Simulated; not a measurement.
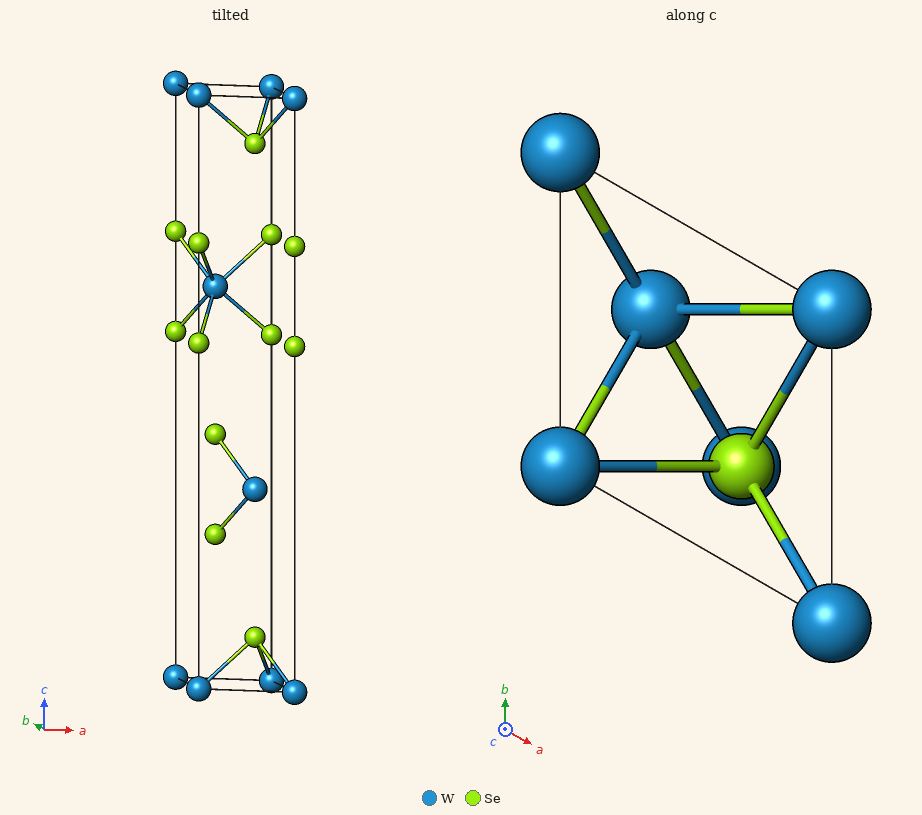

A ball-and-stick rendering, viewed slightly off an axis and along the c axis. Atoms at the boundary of the conventional unit cell (the box) are drawn once for each face, edge or corner they touch.

WSe2, space group R3m (No. 160), a = 3.302 Å, b = 3.302 Å, c = 19.739 Å, α = 90.00°, β = 90.00°, γ = 120.00°. Provenance: a structure type filled with these elements by a generator (whether the compound takes this form wasn't checked). Earlier steps of the study, as a rule a relaxation of our own, may have changed the cell and positions, so they can lie some per cent off the listed ones. It went into a calculation with the program.

This one geometry was computed with an electronic-structure code (DFT, plane waves, PAW) at six levels of theory: PBE, PBE0, PBE with spin-orbit coupling, HSE06, LDA and r2SCAN.

### Which level gives the highest pressure at this volume, and what does that say about its equilibrium volume?

Highest: PBE (3.3 GPa) and PBE with spin-orbit coupling (3.3 GPa), which points to the largest equilibrium volume. Lowest, with the smallest volume: LDA (-4.1 GPa). Levels within 0.5 GPa of each other can't be told apart.

### How does the band gap change with the level of theory?

PBE with spin-orbit coupling: a gap of 0.91 eV, indirect; LDA: a gap of 1.00 eV, indirect; PBE: a gap of 1.07 eV, indirect; r2SCAN: a gap of 1.18 eV, indirect; HSE06: a gap of 1.54 eV, indirect; PBE0: a gap of 2.19 eV, indirect.

### Collect the results in a table.

| level | cutoff (eV) | k-mesh of the run's cell | gap (eV) | pressure (GPa) |
| --- | --- | --- | --- | --- |
| PBE | 420 | 10×10×10 | 1.07 | 3.3 |
| PBE0 | 420 | 6×6×6 | 2.19 | -0.9 |
| PBE with spin-orbit coupling | 420 | 10×10×10 | 0.91 | 3.3 |
| HSE06 | 420 | 6×6×6 | 1.54 | -0.9 |
| LDA | 420 | 10×10×10 | 1.00 | -4.1 |
| r2SCAN | 500 | 10×10×10 | 1.18 | 1.3 |

Gaps are taken on the k-mesh, the band path or extra points of each run.

Run times: 6 timed runs behind this (inputs of 3 atoms) took 14 s to 5.5 min of wall time each (median 54 s), on 2 threads of Arm Neoverse V1. For example: PBE band structure, 14 s; LDA single point, 16 s; r2SCAN single point, 28 s; PBE0 single point, 5.1 min; HSE06 single point, 5.5 min. Launch command: `dft run input.yaml --threads 2 --pin off --max-ram 2211MiB --backend cpu --events-out ev --progress --plain --runs-dir out`. This isn't a like-for-like benchmark. The hosts were shared, so the times are rough. The program was a development build.
